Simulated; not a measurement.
**Single-point calculation of CuO (part 2 of 2)**

The same run, continued: CuO (P-6m2, 2 atoms in the cell); DFT LDA+U, scalar-relativistic, plane waves, PAW, Ueff = 6 eV on Cu atom 1 d, spin-polarised; cutoff 420 eV, 8×8×7 k-mesh, Gaussian smearing of 0.05 eV, collinear spins. The structure was built on a prototype by a generator; it need not be a known phase. It belongs to a series of runs on one base structure; here: natural orbitals of the symmetric run, filled by rank.

Geometry of the input (Å; fractional positions):
```
2.8363  0.0000  0.0000
-1.4182  2.4563  0.0000
0.0000  0.0000  2.7681
Cu 0.0000  0.0000  0.0000
O  0.6667  0.3333  0.5000
```

### What the program printed, continued
```
SCF iter   1: F=—  HF=-7107.037706 eV  |F-HF|=—  |Δ(HF+E_count)|=         —  Δρ=7.60e-2 (↑4.70e-2 ↓7.60e-2)  dr2=8.71e-1  dr2_m=2.30e-1  M=1.000 μB ∫|m|=1.023 μB  β_m=0.30  ethr=3.10e-3  ⟨swp⟩=4.9  Hψ=12031  notcnv=0
preconditioner: auto → none  [insulator: Δε(μ)=1.104 eV  Ē_g=16.367 eV  σ=0.050 eV  W_gap=1.00  n_scr=8 (ndim 8)  ℏωp=34.9 eV  f_vac=0.000  D(μ)=0.00/eV (n_scr^D=0)  ε∞_Penn≈5.5]
SCF iter   2: F=—  HF=-7107.005447 eV  |F-HF|=—  |Δ(HF+E_count)|=   3.23e-2  Δρ=5.41e-2 (↑2.03e-2 ↓5.41e-2)  dr2=1.92e-1  dr2_m=1.62e-1  M=1.000 μB ∫|m|=1.018 μB  β_m=0.30  ethr=3.10e-3  ⟨swp⟩=2.7  Hψ=5919  notcnv=0  defer=84
SCF iter   3: F=—  HF=-7107.023680 eV  |F-HF|=—  |Δ(HF+E_count)|=   1.82e-2  Δρ=3.43e-2 (↑2.22e-2 ↓3.43e-2)  dr2=1.55e-1  dr2_m=6.05e-2  M=1.000 μB ∫|m|=1.024 μB  β_m=0.30  ethr=7.68e-4  ⟨swp⟩=2.5  Hψ=5161  notcnv=0  defer=79
SCF iter   4: F=—  HF=-7107.033400 eV  |F-HF|=—  |Δ(HF+E_count)|=   9.72e-3  Δρ=1.64e-2 (↑1.49e-2 ↓1.64e-2)  dr2=2.98e-3  dr2_m=4.06e-2  M=1.000 μB ∫|m|=1.024 μB  β_m=0.30  ethr=6.22e-4  ⟨swp⟩=2.1  Hψ=4579  notcnv=0  defer=79
SCF iter   5: F=—  HF=-7107.048526 eV  |F-HF|=—  |Δ(HF+E_count)|=   1.51e-2  Δρ=1.20e-2 (↑1.20e-2 ↓1.04e-2)  dr2=1.26e-3  dr2_m=2.15e-2  M=1.000 μB ∫|m|=1.026 μB  β_m=0.30  ethr=1.19e-5  ⟨swp⟩=2.4  Hψ=5569  notcnv=0  defer=79
SCF iter   6: F=—  HF=-7107.055475 eV  |F-HF|=—  |Δ(HF+E_count)|=   6.95e-3  Δρ=8.40e-3 (↑8.12e-3 ↓8.40e-3)  dr2=7.95e-5  dr2_m=1.20e-2  M=1.000 μB ∫|m|=1.028 μB  β_m=0.30  ethr=5.04e-6  ⟨swp⟩=2.3  Hψ=4158  notcnv=0  defer=79
SCF iter   7: F=—  HF=-7107.058716 eV  |F-HF|=—  |Δ(HF+E_count)|=   3.24e-3  Δρ=6.02e-3 (↑6.02e-3 ↓5.76e-3)  dr2=3.25e-5  dr2_m=6.13e-3  M=1.000 μB ∫|m|=1.030 μB  β_m=1.00  ethr=3.18e-7  ⟨swp⟩=2.0  Hψ=4630  notcnv=0  defer=79
SCF iter   8: F=—  HF=-7107.060553 eV  |F-HF|=—  |Δ(HF+E_count)|=   1.84e-3  Δρ=9.46e-4 (↑7.77e-4 ↓9.46e-4)  dr2=9.00e-6  dr2_m=1.30e-4  M=1.000 μB ∫|m|=1.035 μB  β_m=0.30  ethr=1.30e-7  ⟨swp⟩=2.3  Hψ=4956  notcnv=0  defer=79
SCF iter   9: F=—  HF=-7107.061427 eV  |F-HF|=—  |Δ(HF+E_count)|=   8.74e-4  Δρ=6.84e-4 (↑6.84e-4 ↓5.94e-4)  dr2=3.37e-6  dr2_m=7.17e-5  M=1.000 μB ∫|m|=1.035 μB  β_m=0.30  ethr=3.60e-8  ⟨swp⟩=2.0  Hψ=4904  notcnv=0  defer=79
Mixer restart at iter 9: flushing history
spin-set hold released at iteration 9 (site moments contracting): the magnetisation degrees of freedom join the quasi-Newton model from the next iteration; the mixer history was flushed
SCF iter  10: F=—  HF=-7107.061876 eV  |F-HF|=—  |Δ(HF+E_count)|=   4.50e-4  Δρ=5.69e-4 (↑5.20e-4 ↓5.69e-4)  dr2=6.00e-7  dr2_m=5.22e-5  M=1.000 μB ∫|m|=1.035 μB  β_m=0.65  ethr=1.35e-8  ⟨swp⟩=2.0  Hψ=4878  notcnv=0  defer=79
SCF iter  11: F=—  HF=-7107.062421 eV  |F-HF|=—  |Δ(HF+E_count)|=   5.44e-4  Δρ=1.10e-3 (↑5.18e-4 ↓1.10e-3)  dr2=3.75e-4  dr2_m=1.95e-5  M=1.000 μB ∫|m|=1.036 μB  β_m=0.65  ethr=2.40e-9  ⟨swp⟩=3.1  Hψ=6251  notcnv=0  defer=79
Mixer restart at iter 11: flushing history
SCF iter  12: F=—  HF=-7107.073914 eV  |F-HF|=—  |Δ(HF+E_count)|=         —  Δρ=4.65e-4 (↑4.65e-4 ↓3.96e-4)  dr2=4.55e-6  dr2_m=2.96e-5  M=1.000 μB ∫|m|=1.036 μB  β_m=0.65  ethr=2.40e-9  ⟨swp⟩=2.1  Hψ=4488  notcnv=0  defer=79
SCF iter  13: F=—  HF=-7107.373225 eV  |F-HF|=—  |Δ(HF+E_count)|=   2.99e-1  Δρ=5.24e-2 (↑1.07e-4 ↓5.24e-2)  dr2=4.23e-1  dr2_m=1.21e-1  M=1.000 μB ∫|m|=1.026 μB  β_m=0.09  ethr=2.40e-9  ⟨swp⟩=3.3  Hψ=5859  notcnv=0  defer=79  recentre
SCF iter  14: F=—  HF=-7107.113819 eV  |F-HF|=—  |Δ(HF+E_count)|=   2.59e-1  Δρ=5.83e-3 (↑2.90e-4 ↓5.83e-3)  dr2=4.86e-3  dr2_m=1.63e-3  M=1.000 μB ∫|m|=1.035 μB  β_m=0.14  ethr=2.40e-9  ⟨swp⟩=2.6  Hψ=6428  notcnv=0  defer=71
SCF iter  15: F=—  HF=-7107.169734 eV  |F-HF|=—  |Δ(HF+E_count)|=   5.59e-2  Δρ=1.54e-2 (↑1.14e-3 ↓1.54e-2)  dr2=3.17e-2  dr2_m=1.17e-2  M=1.000 μB ∫|m|=1.033 μB  β_m=0.18  ethr=2.40e-9  ⟨swp⟩=3.0  Hψ=6555  notcnv=0  defer=71
SCF iter  16: F=—  HF=-7107.300994 eV  |F-HF|=—  |Δ(HF+E_count)|=   1.31e-1  Δρ=4.94e-2 (↑1.30e-3 ↓4.94e-2)  dr2=3.92e-1  dr2_m=1.03e-1  M=1.000 μB ∫|m|=1.027 μB  β_m=0.04  ethr=2.40e-9  ⟨swp⟩=4.8  Hψ=9266  notcnv=0  defer=71  recentre
SCF iter  17: F=—  HF=-7107.292300 eV  |F-HF|=—  |Δ(HF+E_count)|=   8.69e-3  Δρ=3.96e-2 (↑1.42e-3 ↓3.96e-2)  dr2=2.30e-1  dr2_m=7.06e-2  M=1.000 μB ∫|m|=1.029 μB  β_m=0.01  ethr=2.40e-9  ⟨swp⟩=4.1  Hψ=9433  notcnv=0  defer=71
SCF iter  18: F=—  HF=-7107.365369 eV  |F-HF|=—  |Δ(HF+E_count)|=   7.31e-2  Δρ=4.90e-2 (↑4.83e-3 ↓4.90e-2)  dr2=3.04e-1  dr2_m=1.22e-1  M=1.000 μB ∫|m|=1.027 μB  β_m=0.02  ethr=2.40e-9  ⟨swp⟩=4.3  Hψ=8836  notcnv=0  defer=72
SCF iter  19: F=—  HF=-7107.556652 eV  |F-HF|=—  |Δ(HF+E_count)|=   1.91e-1  Δρ=7.99e-2 (↑5.52e-3 ↓7.99e-2)  dr2=9.42e-1  dr2_m=2.74e-1  M=0.965 μB ∫|m|=0.990 μB  β_m=0.02  ethr=2.40e-9  ⟨swp⟩=4.7  Hψ=9601  notcnv=0  defer=72  recentre
SCF iter  20: F=—  HF=-7107.567919 eV  |F-HF|=—  |Δ(HF+E_count)|=   1.13e-2  Δρ=7.33e-2 (↑4.54e-3 ↓7.33e-2)  dr2=7.58e-1  dr2_m=2.40e-1  M=0.972 μB ∫|m|=0.997 μB  β_m=0.04  ethr=2.40e-9  ⟨swp⟩=4.6  Hψ=9854  notcnv=0  defer=71
SCF iter  21: F=—  HF=-7107.591323 eV  |F-HF|=—  |Δ(HF+E_count)|=   2.34e-2  Δρ=5.39e-2 (↑3.12e-3 ↓5.39e-2)  dr2=3.60e-1  dr2_m=1.34e-1  M=0.979 μB ∫|m|=1.011 μB  β_m=0.09  ethr=2.40e-9  ⟨swp⟩=4.9  Hψ=11096  notcnv=0  defer=71
SCF iter  22: F=—  HF=-7107.674363 eV  |F-HF|=—  |Δ(HF+E_count)|=   8.30e-2  Δρ=1.24e-2 (↑5.97e-3 ↓1.24e-2)  dr2=4.55e-2  dr2_m=4.37e-3  M=1.000 μB ∫|m|=1.043 μB  β_m=0.23  ethr=2.40e-9  ⟨swp⟩=5.5  Hψ=13201  notcnv=0  defer=72
SCF iter  23: F=—  HF=-7107.686703 eV  |F-HF|=—  |Δ(HF+E_count)|=   1.23e-2  Δρ=1.18e-2 (↑4.06e-3 ↓1.18e-2)  dr2=3.04e-2  dr2_m=5.58e-3  M=0.998 μB ∫|m|=1.044 μB  β_m=0.62  ethr=2.40e-9  ⟨swp⟩=4.3  Hψ=10006  notcnv=0  defer=70
SCF iter  24: F=—  HF=-7107.694277 eV  |F-HF|=—  |Δ(HF+E_count)|=   7.57e-3  Δρ=9.53e-3 (↑1.85e-3 ↓9.53e-3)  dr2=1.59e-2  dr2_m=3.43e-3  M=0.999 μB ∫|m|=1.049 μB  β_m=0.62  ethr=2.40e-9  ⟨swp⟩=4.8  Hψ=9887  notcnv=0  defer=70
SCF iter  25: F=—  HF=-7107.693198 eV  |F-HF|=—  |Δ(HF+E_count)|=   1.08e-3  Δρ=3.72e-3 (↑5.15e-4 ↓3.72e-3)  dr2=1.86e-3  dr2_m=6.17e-4  M=1.000 μB ∫|m|=1.052 μB  β_m=0.73  ethr=2.40e-9  ⟨swp⟩=3.4  Hψ=8815  notcnv=0  defer=68
SCF iter  26: F=—  HF=-7107.694677 eV  |F-HF|=—  |Δ(HF+E_count)|=   1.48e-3  Δρ=2.65e-3 (↑1.14e-4 ↓2.65e-3)  dr2=9.89e-4  dr2_m=3.29e-4  M=1.000 μB ∫|m|=1.055 μB  β_m=0.86  ethr=2.40e-9  ⟨swp⟩=4.1  Hψ=8750  notcnv=0  defer=68
SCF iter  27: F=—  HF=-7107.694868 eV  |F-HF|=—  |Δ(HF+E_count)|=   1.92e-4  Δρ=2.63e-3 (↑3.14e-4 ↓2.63e-3)  dr2=9.63e-4  dr2_m=3.33e-4  M=1.000 μB ∫|m|=1.056 μB  β_m=0.93  ethr=2.40e-9  ⟨swp⟩=3.0  Hψ=6337  notcnv=0  defer=68
SCF iter  28: F=—  HF=-7107.694998 eV  |F-HF|=—  |Δ(HF+E_count)|=   1.29e-4  Δρ=1.15e-3 (↑3.78e-4 ↓1.15e-3)  dr2=3.40e-4  dr2_m=3.33e-5  M=1.000 μB ∫|m|=1.055 μB  β_m=0.78  ethr=2.40e-9  ⟨swp⟩=3.0  Hψ=6708  notcnv=0  defer=68
SCF iter  29: F=—  HF=-7107.695046 eV  |F-HF|=—  |Δ(HF+E_count)|=   4.83e-5  Δρ=3.75e-4 (↑1.81e-4 ↓3.75e-4)  dr2=2.61e-5  dr2_m=5.08e-6  M=1.000 μB ∫|m|=1.055 μB  β_m=0.68  ethr=2.40e-9  ⟨swp⟩=3.0  Hψ=6774  notcnv=0  defer=69
SCF iter  30: F=—  HF=-7107.695051 eV  |F-HF|=—  |Δ(HF+E_count)|=   4.88e-6  Δρ=7.84e-5 (↑2.85e-5 ↓7.84e-5)  dr2=5.26e-7  dr2_m=4.83e-7  M=1.000 μB ∫|m|=1.055 μB  β_m=0.77  ethr=2.40e-9  ⟨swp⟩=2.9  Hψ=6269  notcnv=0  defer=69
iter 31 did not close the SCF: its close was put off for a magnetic moment that had not settled (scf_convergence_deferred on its scf_iter line)
SCF iter  31: F=-7107.695051 eV  HF=-7107.695051 eV  |F-HF|=2.15e-8  |Δ(HF+E_count)|=   6.29e-7  Δρ=1.14e-5 (↑9.76e-6 ↓1.14e-5)  dr2=2.38e-8  dr2_m=1.03e-8  M=1.000 μB ∫|m|=1.055 μB  β_m=0.78  ethr=4.00e-10  ⟨swp⟩=6.9  Hψ=17358  notcnv=0
SCF iter  32: F=-7107.695051 eV  HF=-7107.695051 eV  |F-HF|=1.95e-10  |Δ(HF+E_count)|=   1.57e-9  Δρ=2.58e-6 (↑1.56e-6 ↓2.58e-6)  dr2=5.41e-10  dr2_m=6.01e-10  M=1.000 μB ∫|m|=1.055 μB  ethr=9.51e-11  ⟨swp⟩=5.0  Hψ=14524  notcnv=0
WARN: hamiltonian.hubbard: on 1 of 2 specified blocks the occupation matrix of this SCF's result fails the test of the specified filling. At site 0 ↓ (sites count from 0 in the list of atoms of the cell that this SCF solves) the least filled combination of the orbitals specified full has occupation 0.841, and the fullest combination of the orbitals specified empty has occupation 0.841; the filling counts as kept where the first is at least 0.75 and exceeds the second by more than 0.25. The state of this SCF's result may not hold the specified filling, though these bounds can also misjudge a state that does. This warning does not say which state is lower in energy, or whether the specified filling is a self-consistent state at all; see hamiltonian.hubbard.sites[].starting_ns, Limitations, and scf.initial_density.shell_occupations in the input reference
SCF 1 converged in 32 iterations: F = -7107.695051 eV  dr2 = 5.41e-10
  greatest PAW one-centre occupation: 1.000 electrons in one spin orbital (limit 2), on the Cu atom at site 0 (counted from 0), in its partial waves of l = 1
SCF converged after 32 iterations
Magnetization: 0.9999 μB (12.9999 up, 12.0001 down)
Absolute magnetization: 1.0532 μB (∫|ρ↑−ρ↓|, with the PAW one-centre terms)
Spin contamination: 0.0035 ħ² per cell (⟨S²⟩ above its minimum at these occupations)
Per-site moments (μB) at R_I (Å): [(0.39647740923905905, 0.8844438785391029), (0.6054489251891239, 0.8844438785391029)]
Free energy (F): -7107.695051 eV
Harris-Foulkes:  -7107.695051 eV  (|F-HF|=1.95e-10)
Internal energy: -7107.694080 eV  (E = F + TS)
E sigma→0 (E₀):  -7107.694566 eV
Entropy (-TS):   -0.000971 eV (-0.486 meV/atom)
Fermi energy:    11.341172 eV
--- Per-component energies (eV) ---
  E_band       = -425.357538
  E_kinetic    = 470.315943
  E_local      = -4676.884945  (includes V_loc(G=0)·N_el)
  E_nonlocal   = 455.600044
  E_hartree    = 2030.231766
  E_xc         = -158.886608
  E_vxc        = -205.227803  (∫ρ·V_xc dr)
  E_hubbard    = 0.999503  (on-site DFT+U / exact-exchange correction)
  E_vhub       = -26.846912  (the Hubbard potential's part of the band-sum identity)
  E_paw        = -1747.780477  (= ΣΔE_a)
  E_vpaw       = -502.778930  (= ΣTr[D̂ρ^β])
  E_aug_tail   = 0.002357  (compensation charges beyond the density's cutoff)
  E_ewald      = -3481.838246
  E_core_change = 0.546582  (= ΣΔE_core)
  E_smearing   = -0.000971  (= −TS)
  E_closure    = -0.000000  (closes the sum)
  Σ components = -7107.695051   (vs F -7107.695051, Δ=0.00e0)
--- Specified on-site occupations, and those of the state reported ---
  electrons in the specified blocks: 8.7500 specified, 9.6153 found
  site 0 (l=d) ↓: largest change of an orbital's occupation 0.8214; electrons 3.9000 specified, 4.6309 found; spectral distance 0.8318
  site 0 (l=d) ↑: largest change of an orbital's occupation 0.0273; electrons 4.8500 specified, 4.9844 found; spectral distance 0.0601
--- Forces (eV/Å), atoms counted from 1 ---
  atom   1  Cu     0.00000000     0.00003739     0.00000000
  atom   2  O     -0.00000000    -0.00002713    -0.00000000
  max |Σ_I F_I| component: 1.03e-5 eV/Å
--- Stress (GPa, compression-positive) ---
       -7.078141       0.000000      -0.000000
        0.000000      -7.077789       0.000000
       -0.000000       0.000000     -16.074589
  P = ⅓ Tr σ = -10.0768 GPa (-100.768 kbar)
--- Band table (eV; the first three rows and the last of 168) ---
  k-point 0 ↑: bands = ["-98.4454", "-56.3799", "-56.2199", "-56.2199", "-7.5090", "6.5479", "6.5806", "6.5806", "7.9106", "7.9106", "8.7764", "10.6973", "10.6974", "13.0189", "27.2001", "28.5852", "28.5852"]
  k-point 1 ↑: bands = ["-98.4452", "-56.3845", "-56.2196", "-56.2195", "-7.3486", "6.1510", "6.6591", "6.6591", "7.7723", "7.7723", "8.3067", "10.7256", "10.7257", "14.0312", "25.7819", "29.0426", "29.0427"]
  k-point 2 ↑: bands = ["-98.4457", "-56.3945", "-56.2187", "-56.2187", "-6.9565", "4.8596", "6.8155", "6.8155", "7.5321", "7.5321", "8.2994", "10.7331", "10.7331", "15.8903", "23.1465", "30.3706", "30.3706"]
  k-point 83 ↓: bands = ["-97.9411", "-55.8314", "-55.7968", "-55.7876", "-4.9555", "5.6473", "6.1815", "7.7351", "7.8844", "8.8500", "9.8448", "10.0847", "12.3356", "18.2320", "21.5417", "24.5051", "26.9344"]
Occupation matrices written to [file]
--- Löwdin populations: 2 sites ---
  site symbol       q [e]    m [muB]
     0     Cu     18.1238     0.3212
     1      O      6.7678     0.6865
  spilling = 0.004335 (of n_electrons = 25.000000)
--- Occupation matrices: 1 shell (run DFT+U table (all-electron-ortho-atomic); ε = 4.75e-4) ---
  Cu0 d_3D: site group D3h (-6m2)
  Cu0 d_3D up     Tr n = 4.9844  λ = 0.996 0.996 0.997 0.997 0.997  [2× x2-y2 0.50 E'(1.00) | 3× z2 0.33 E''(0.67)]
  Cu0 d_3D dn     Tr n = 4.6309  λ = 0.841 0.841 0.976 0.976 0.996  [2× xz 0.50 E''(1.00) | 2× x2-y2 0.50 E'(1.00) | z2 1.00 A1'(1.00)]
  specified occupation → Cu0 d_3D up: matrix, ‖Δ‖_F = 0.0601, Tr Δ = -0.1344, displaced = 0.0672, d_λ = 0.0601; orbital distance = 0.0000
  specified occupation → Cu0 d_3D dn: matrix, ‖Δ‖_F = 0.8318, Tr Δ = -0.7309, displaced = 0.4941, d_λ = 0.8318; orbital distance = 0.7071
  Tr n, λ and their labels are of the run-group-symmetrised matrices; stabiliser: 12 of 24 elements of G0×{1,Θ} (closed), max defect 1.0e-5 at τ = 1.0e-4
```

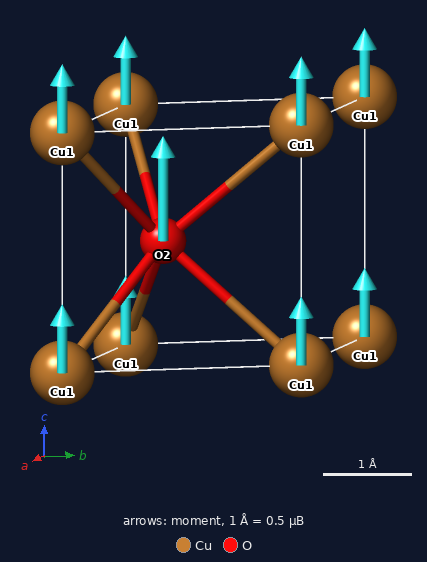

Magnetic moments of the sites as teal arrows (ball-and-stick view of the cell of the calculation, seen slightly off an axis; atoms are numbered from 1 in the order of the input); small moments hardly show. The run is collinear, so the axis drawn is arbitrary. Site moments: O2 (0.61 μB); Cu1 (0.40 μB). They are counted near the atoms and needn't add up to the moment of the cell.

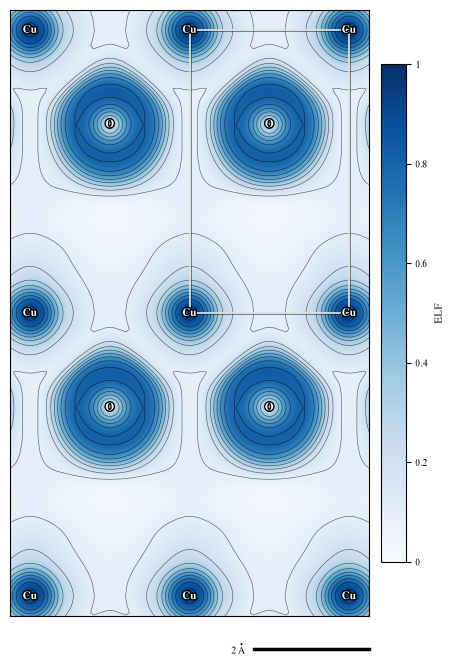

Electron localisation function on the (110) plane of the conventional cell. The section cuts through Cu and O sites. Cu–O (2.14 Å): the ELF is about 0.15 at the midpoint (a polar contact without a shared pair, in a metal). The strong features right at Cu lie inside the PAW spheres (semicore, d or f shells) and say nothing about bonding. The plotted fields are those of the smooth pseudo-waves, so they aren't physical inside the PAW spheres.

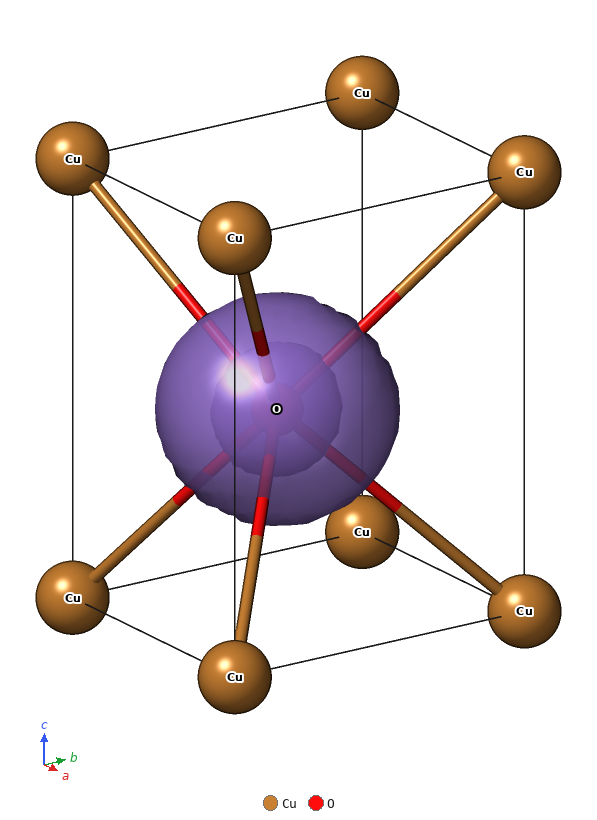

Isosurface of the ELF at 0.75 (purple), seen slightly off an axis. Core shells and regions of very low density are left out. Sticks mark near contacts. The outline is the cell set on symmetry axes. Along the contacts the grid gives the following. Cu–O (2.14 Å): the ELF is about 0.15 at the midpoint; no shared pair; the contact is polar.

### Results in brief

```json
{"quantity": "outcome", "value": "converged"}
{"quantity": "space group (tolerance 0.01 Å)", "value": "P-6m2 (187)"}
{"quantity": "electrons treated", "value": "25"}
{"quantity": "free energy", "value": "−7107.6951 eV"}
{"quantity": "Fermi energy", "value": "11.341 eV"}
{"quantity": "gap on the k-point mesh", "value": "none (metallic)"}
{"quantity": "net moment of the cell", "value": "1.00 μB"}
{"quantity": "integrated absolute moment", "value": "1.05 μB"}
{"quantity": "pressure", "value": "−10.08 GPa"}
{"quantity": "largest force (length of the vector)", "value": "under 0.001 eV/Å"}
{"quantity": "hardware", "value": "2 threads of Intel Xeon (Sapphire Rapids), 32 GiB of memory available, shared host"}
{"quantity": "wall time", "value": "8.4 s (CPU time 16 s)"}
{"quantity": "peak memory", "value": "0.41 GiB"}
```

### Notes

Warnings of the run: the typed occupations were not kept; the occupation matrices lower the symmetry.
